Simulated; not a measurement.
## Run report: Bi$_{2}$Se$_{3}$, geometry relaxation (part 3 of 3)

Bi$_{2}$Se$_{3}$ (Fmmm, 10 atoms in the cell); DFT, r2SCAN+rVV10, plane waves, PAW, no spin polarisation; cutoff 500 eV, 4×4×4 k-mesh, Fermi–Dirac smearing of 0.03 eV. The structure was built on a prototype by a generator. The geometry comes from this level: PBEsol.

Geometry of the input (Å; fractional positions):
```
0.0000  3.4571  8.0180
4.6128  0.0000  8.0180
4.6128  3.4571  0.0000
Bi 0.7500  0.7500  0.7500
Bi 0.2500  0.2500  0.2500
Bi 0.2549  0.7451  0.2549
Bi 0.7451  0.2549  0.7451
Se 0.2085  0.5978  0.7915
Se 0.4022  0.7915  0.5978
Se 0.7915  0.4022  0.2085
Se 0.5978  0.2085  0.4022
Se 0.8179  0.8179  0.1821
Se 0.1821  0.1821  0.8179
```

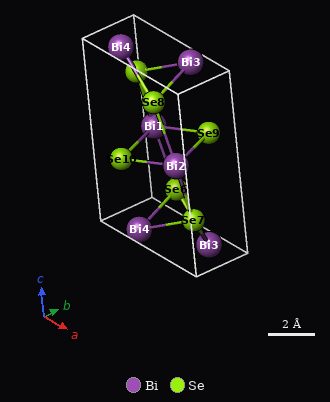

*The geometry at step 5 of the log (ball-and-stick view of the reduced cell, seen slightly off an axis; atoms are numbered from 1 in the order of the input).*

### The program's output, continued
```
  k-point 17: bands = ["-38.2185", "-38.2179", "-38.2169", "-38.2163", "-38.2138", "-38.2136", "-38.2131", "-38.2129", "-38.1512", "-38.1506", "-38.1486", "-38.1480", "-38.1002", "-38.1002", "-38.0999", "-38.0999", "-38.0906", "-38.0900", "-38.0899", "-38.0893", "-38.0266", "-38.0265", "-38.0180", "-38.0179", "-37.9843", "-37.9843", "-37.9318", "-37.9317", "-37.9277", "-37.9277", "-14.4297", "-14.3737", "-14.3467", "-14.3076", "-14.2994", "-14.2973", "-14.2958", "-14.2886", "-14.2771", "-14.2529", "-14.2399", "-14.2006", "-14.1750", "-14.1494", "-14.1413", "-14.1398", "-14.1390", "-14.1355", "-14.1110", "-14.0883", "-4.9990", "-4.7072", "-2.9781", "-2.5201", "-2.3976", "-2.2170", "-0.7194", "-0.6236", "-0.4742", "0.0135", "3.8655", "4.5577", "5.4227", "5.5012", "5.6909", "5.9695", "6.0906", "6.5870", "7.0879", "7.2401", "7.8570", "7.9655", "8.3376", "8.6645", "8.8681", "8.8775", "9.6101", "9.8311", "10.3805", "11.9657", "12.0149", "12.3178", "12.5533", "12.6463", "13.0772", "13.1322", "14.0749", "14.0820", "14.2255", "14.4197", "15.7580", "16.1500", "17.4680", "17.6350"]
--- Relaxed structure (8 steps of the walk, 7 accepted, 1 SCFs on fresh bases) ---
  F+E_penalty+E_count = -82492.95990441 eV   max|allowed force component| = 1.786e-3 eV/Å   (the final SCF, on the basis selected at the relaxed cell)
  cell:  # Å, volume = 262.8608 Å³
    - [-1.5974008897595328e-32, 3.480707853551627, 8.174274660328704]
    - [4.619331015734622, 1.1717401179056892e-17, 8.174274660328704]
    - [4.619331015734622, 3.480707853551627, 5.052135143608554e-18]
  atoms:
    - { symbol: Bi, position: [0.7500000000000001, 0.7500000000000001, 0.7500000000000001] }
    - { symbol: Bi, position: [0.25000000000000006, 0.25000000000000006, 0.24999999999999994] }
    - { symbol: Bi, position: [0.26361651406281134, 0.7363834859371889, 0.26361651406281117] }
    - { symbol: Bi, position: [0.7363834859371889, 0.2636165140628113, 0.7363834859371886] }
    - { symbol: Se, position: [0.20921720142851125, 0.5970190560320578, 0.7907827985714888] }
    - { symbol: Se, position: [0.40298094396794226, 0.7907827985714889, 0.5970190560320577] }
    - { symbol: Se, position: [0.7907827985714889, 0.40298094396794226, 0.20921720142851108] }
    - { symbol: Se, position: [0.5970190560320578, 0.20921720142851125, 0.4029809439679421] }
    - { symbol: Se, position: [0.8121361673147529, 0.8121361673147529, 0.1878638326852471] }
    - { symbol: Se, position: [0.18786383268524737, 0.18786383268524737, 0.8121361673147527] }
```

### File v_z.tsv
```
# z_ang	v_es[eV]	v_tot[eV]
# format = dft-planar-average/11
# xc	r2scan
# density_cutoff_ev	2500
# datasets	Bi=:simpson_from_first_knot:soft:shift=0	Se=:simpson_from_first_knot:soft:shift=0
# lattice	-0.000000000	3.480707854	8.174274660
# lattice	4.619331016	0.000000000	8.174274660
# lattice	4.619331016	3.480707854	0.000000000
# sites	10
# site	83	6.928996524	5.221061780	12.261411990
# site	83	2.309665508	1.740353927	4.087137330
# site	83	4.619331016	1.835144142	8.174274660
# site	83	4.619331016	5.126271565	8.174274660
# site	34	6.410716151	3.480707854	6.590396610
# site	34	6.410716151	3.480707854	9.758152711
# site	34	2.827945881	3.480707854	9.758152711
# site	34	2.827945881	3.480707854	6.590396610
# site	34	4.619331016	3.480707854	13.277248186
# site	34	4.619331016	3.480707854	3.071301134
0.000000	1.131481e1	2.857156e0
0.120498	1.111912e1	2.611065e0
0.240996	1.058384e1	1.894612e0
0.361494	9.826596e0	8.349271e-1
0.481992	8.945771e0	-4.194706e-1
0.602490	7.950827e0	-1.841189e0
0.722988	6.799284e0	-3.505135e0
0.843486	5.510199e0	-5.321279e0
0.963984	4.189545e0	-7.065951e0
1.084482	2.973352e0	-8.625846e0
1.204980	1.960004e0	-9.900592e0
1.325478	1.190992e0	-1.083731e1
1.445976	7.113202e-1	-1.137145e1
1.566474	6.006014e-1	-1.143288e1
1.686972	9.365563e-1	-1.098822e1
1.807470	1.755821e0	-9.987007e0
1.927968	3.019813e0	-8.474257e0
2.048466	4.578910e0	-6.619225e0
2.168964	6.171120e0	-4.662703e0
2.289462	7.519786e0	-2.898217e0
2.409960	8.462422e0	-1.583298e0
2.530458	9.011678e0	-7.108048e-1
2.650956	9.291969e0	-1.852625e-1
2.771454	9.418889e0	6.265863e-2
2.891952	9.455673e0	1.362873e-1
3.012450	9.418889e0	6.265863e-2
3.132948	9.291969e0	-1.852625e-1
3.253446	9.011678e0	-7.108048e-1
3.373944	8.462422e0	-1.583298e0
3.494442	7.519786e0	-2.898217e0
3.614940	6.171120e0	-4.662703e0
3.735438	4.578910e0	-6.619225e0
3.855936	3.019813e0	-8.474257e0
3.976434	1.755821e0	-9.987007e0
4.096932	9.365563e-1	-1.098822e1
4.217430	6.006014e-1	-1.143288e1
4.337928	7.113202e-1	-1.137145e1
4.458426	1.190992e0	-1.083731e1
4.578924	1.960004e0	-9.900592e0
4.699422	2.973352e0	-8.625846e0
4.819920	4.189545e0	-7.065951e0
4.940418	5.510199e0	-5.321279e0
5.060916	6.799284e0	-3.505135e0
5.181414	7.950827e0	-1.841189e0
5.301912	8.945771e0	-4.194706e-1
5.422410	9.826596e0	8.349271e-1
5.542908	1.058384e1	1.894612e0
5.663406	1.111912e1	2.611065e0
```

### Trajectory as extended XYZ (Å, eV, eV/Å), 9 frames, from step=1 to step=9
```
10
Lattice="0.0000 3.4571 8.0180 4.6128 0.0000 8.0180 4.6128 3.4571 0.0000" Properties=species:S:1:pos:R:3:forces:R:3 step=1 energy=-82492.90099 pressure_GPa=1.24
Bi    6.9192    5.1856   12.0270    0.0000   0.0000   0.0000
Bi    2.3064    1.7285    4.0090    0.0000   0.0000   0.0000
Bi    4.6128    1.7625    8.0180    0.0000   0.2427   0.0000
Bi    4.6128    5.1517    8.0180    0.0000  -0.2427   0.0000
Se    6.4085    3.4571    6.4644   -0.1770   0.0000  -0.0419
Se    6.4085    3.4571    9.5716   -0.1770   0.0000   0.0419
Se    2.8171    3.4571    9.5716    0.1770   0.0000   0.0419
Se    2.8171    3.4571    6.4644    0.1770   0.0000  -0.0419
Se    4.6128    3.4571   13.1155    0.0000   0.0000  -0.1719
Se    4.6128    3.4571    2.9205    0.0000   0.0000   0.1719
10
Lattice="0.0000 3.4956 8.1158 4.6949 0.0000 8.1158 4.6949 3.4956 0.0000" Properties=species:S:1:pos:R:3:forces:R:3 step=2 energy=-82492.92923 pressure_GPa=-0.75
Bi    7.0424    5.2435   12.1737    0.0000   0.0000   0.0000
Bi    2.3475    1.7478    4.0579    0.0000   0.0000   0.0000
Bi    4.6949    1.8487    8.1158    0.0000  -0.0512   0.0000
Bi    4.6949    5.1426    8.1158    0.0000   0.0512   0.0000
Se    6.4724    3.4956    6.5093    0.1403   0.0000   0.1267
Se    6.4724    3.4956    9.7223    0.1403   0.0000  -0.1267
Se    2.9175    3.4956    9.7223   -0.1403   0.0000  -0.1267
Se    2.9175    3.4956    6.5093   -0.1403   0.0000   0.1267
Se    4.6949    3.4956   13.2279    0.0000   0.0000   0.0231
Se    4.6949    3.4956    3.0037    0.0000   0.0000  -0.0231
10
Lattice="0.0000 3.4819 8.0825 4.6672 0.0000 8.0825 4.6672 3.4819 0.0000" Properties=species:S:1:pos:R:3:forces:R:3 step=3 energy=-82492.95506 pressure_GPa=-0.09
Bi    7.0008    5.2228   12.1237    0.0000   0.0000   0.0000
Bi    2.3336    1.7409    4.0412    0.0000   0.0000   0.0000
Bi    4.6672    1.8268    8.0825    0.0000   0.0212   0.0000
Bi    4.6672    5.1370    8.0825    0.0000  -0.0212   0.0000
Se    6.4628    3.4819    6.5027    0.0066   0.0000   0.0256
Se    6.4628    3.4819    9.6622    0.0066   0.0000  -0.0256
Se    2.8715    3.4819    9.6622   -0.0066   0.0000  -0.0256
Se    2.8715    3.4819    6.5027   -0.0066   0.0000   0.0256
Se    4.6672    3.4819   13.1772    0.0000   0.0000  -0.0265
Se    4.6672    3.4819    2.9878    0.0000   0.0000   0.0265
10
Lattice="0.0000 3.4789 8.0881 4.6609 0.0000 8.0881 4.6609 3.4789 0.0000" Properties=species:S:1:pos:R:3:forces:R:3 step=4 energy=-82492.95621 pressure_GPa=0.03
Bi    6.9913    5.2183   12.1322    0.0000   0.0000   0.0000
Bi    2.3304    1.7394    4.0441    0.0000   0.0000   0.0000
Bi    4.6609    1.8269    8.0881    0.0000   0.0038   0.0000
Bi    4.6609    5.1308    8.0881    0.0000  -0.0038   0.0000
Se    6.4585    3.4789    6.5112   -0.0027   0.0000   0.0072
Se    6.4585    3.4789    9.6650   -0.0027   0.0000  -0.0072
Se    2.8632    3.4789    9.6650    0.0027   0.0000  -0.0072
Se    2.8632    3.4789    6.5112    0.0027   0.0000   0.0072
Se    4.6609    3.4789   13.1790    0.0000   0.0000  -0.0227
Se    4.6609    3.4789    2.9972    0.0000   0.0000   0.0227
10
Lattice="0.0000 3.4783 8.1171 4.6455 0.0000 8.1171 4.6455 3.4783 0.0000" Properties=species:S:1:pos:R:3:forces:R:3 step=5 energy=-82492.95776 pressure_GPa=0.04
Bi    6.9682    5.2174   12.1757    0.0000   0.0000   0.0000
Bi    2.3227    1.7391    4.0586    0.0000   0.0000   0.0000
Bi    4.6455    1.8281    8.1171    0.0000   0.0119   0.0000
Bi    4.6455    5.1285    8.1171    0.0000  -0.0119   0.0000
Se    6.4439    3.4783    6.5414   -0.0137   0.0000  -0.0137
Se    6.4439    3.4783    9.6928   -0.0137   0.0000   0.0137
Se    2.8471    3.4783    9.6928    0.0137   0.0000   0.0137
Se    2.8471    3.4783    6.5414    0.0137   0.0000  -0.0137
Se    4.6455    3.4783   13.2063    0.0000   0.0000  -0.0081
Se    4.6455    3.4783    3.0279    0.0000   0.0000   0.0081
10
Lattice="0.0000 3.4789 8.1649 4.6238 0.0000 8.1649 4.6238 3.4789 0.0000" Properties=species:S:1:pos:R:3:forces:R:3 step=6 energy=-82492.95889 pressure_GPa=0.02
Bi    6.9356    5.2183   12.2474    0.0000   0.0000   0.0000
Bi    2.3119    1.7394    4.0825    0.0000   0.0000   0.0000
Bi    4.6238    1.8322    8.1649    0.0000  -0.0046   0.0000
Bi    4.6238    5.1255    8.1649    0.0000   0.0046   0.0000
Se    6.4139    3.4789    6.5826    0.0100   0.0000  -0.0098
Se    6.4139    3.4789    9.7473    0.0100   0.0000   0.0098
Se    2.8336    3.4789    9.7473   -0.0100   0.0000   0.0098
Se    2.8336    3.4789    6.5826   -0.0100   0.0000  -0.0098
Se    4.6238    3.4789   13.2687    0.0000   0.0000  -0.0074
Se    4.6238    3.4789    3.0612    0.0000   0.0000   0.0074
10
Lattice="0.0000 3.4802 8.1794 4.6165 0.0000 8.1794 4.6165 3.4802 0.0000" Properties=species:S:1:pos:R:3:forces:R:3 step=7 energy=-82492.95887 pressure_GPa=-0.01 accepted=F
Bi    6.9248    5.2203   12.2691    0.0000   0.0000   0.0000
Bi    2.3083    1.7401    4.0897    0.0000   0.0000   0.0000
Bi    4.6165    1.8340    8.1794    0.0000   0.0189   0.0000
Bi    4.6165    5.1264    8.1794    0.0000  -0.0189   0.0000
Se    6.4081    3.4802    6.5933   -0.0067   0.0000   0.0186
Se    6.4081    3.4802    9.7655   -0.0067   0.0000  -0.0186
Se    2.8250    3.4802    9.7655    0.0067   0.0000  -0.0186
Se    2.8250    3.4802    6.5933    0.0067   0.0000   0.0186
Se    4.6165    3.4802   13.2786    0.0000   0.0000   0.0131
Se    4.6165    3.4802    3.0802    0.0000   0.0000  -0.0131
10
Lattice="0.0000 3.4807 8.1743 4.6193 0.0000 8.1743 4.6193 3.4807 0.0000" Properties=species:S:1:pos:R:3:forces:R:3 step=8 energy=-82492.95901 pressure_GPa=-0.01
Bi    6.9290    5.2211   12.2614    0.0000   0.0000   0.0000
Bi    2.3097    1.7404    4.0871    0.0000   0.0000   0.0000
Bi    4.6193    1.8351    8.1743    0.0000   0.0015   0.0000
Bi    4.6193    5.1263    8.1743    0.0000  -0.0015   0.0000
Se    6.4107    3.4807    6.5904    0.0003   0.0000  -0.0015
Se    6.4107    3.4807    9.7582    0.0003   0.0000   0.0015
Se    2.8279    3.4807    9.7582   -0.0003   0.0000   0.0015
Se    2.8279    3.4807    6.5904   -0.0003   0.0000  -0.0015
Se    4.6193    3.4807   13.2772    0.0000   0.0000  -0.0018
Se    4.6193    3.4807    3.0713    0.0000   0.0000   0.0018
10
Lattice="0.0000 3.4807 8.1743 4.6193 0.0000 8.1743 4.6193 3.4807 0.0000" Properties=species:S:1:pos:R:3:forces:R:3 step=9 energy=-82492.95990 pressure_GPa=-0.01
Bi    6.9290    5.2211   12.2614    0.0000   0.0000   0.0000
Bi    2.3097    1.7404    4.0871    0.0000   0.0000   0.0000
Bi    4.6193    1.8351    8.1743    0.0000   0.0015   0.0000
Bi    4.6193    5.1263    8.1743    0.0000  -0.0015   0.0000
Se    6.4107    3.4807    6.5904    0.0003   0.0000  -0.0016
Se    6.4107    3.4807    9.7582    0.0003   0.0000   0.0016
Se    2.8279    3.4807    9.7582   -0.0003   0.0000   0.0016
Se    2.8279    3.4807    6.5904   -0.0003   0.0000  -0.0016
Se    4.6193    3.4807   13.2772    0.0000   0.0000  -0.0018
Se    4.6193    3.4807    3.0713    0.0000   0.0000   0.0018
```

### Key numbers

- outcome: converged
- space group (tolerance 0.01 Å): Fmmm (69)
- electrons treated: 156
- free energy: −82492.9599 eV
- Fermi energy: 10.197 eV
- band gap: none (metallic)
- pressure: −0.01 GPa
- final volume: 262.86 Å³
- largest force (length of the vector) at the end: 0.002 eV/Å
- final cell: a = 8.884 Å, b = 9.389 Å, c = 5.784 Å, α = 66.86°, β = 76.36°, γ = 36.77°
- hardware: 4 threads of Arm Neoverse V2, 24 GiB of memory available, shared host
- wall time: 4.2 min (CPU time 16 min)
- peak memory: 2.2 GiB

### Notes

Spin–orbit coupling is left out, which matters for Bi.
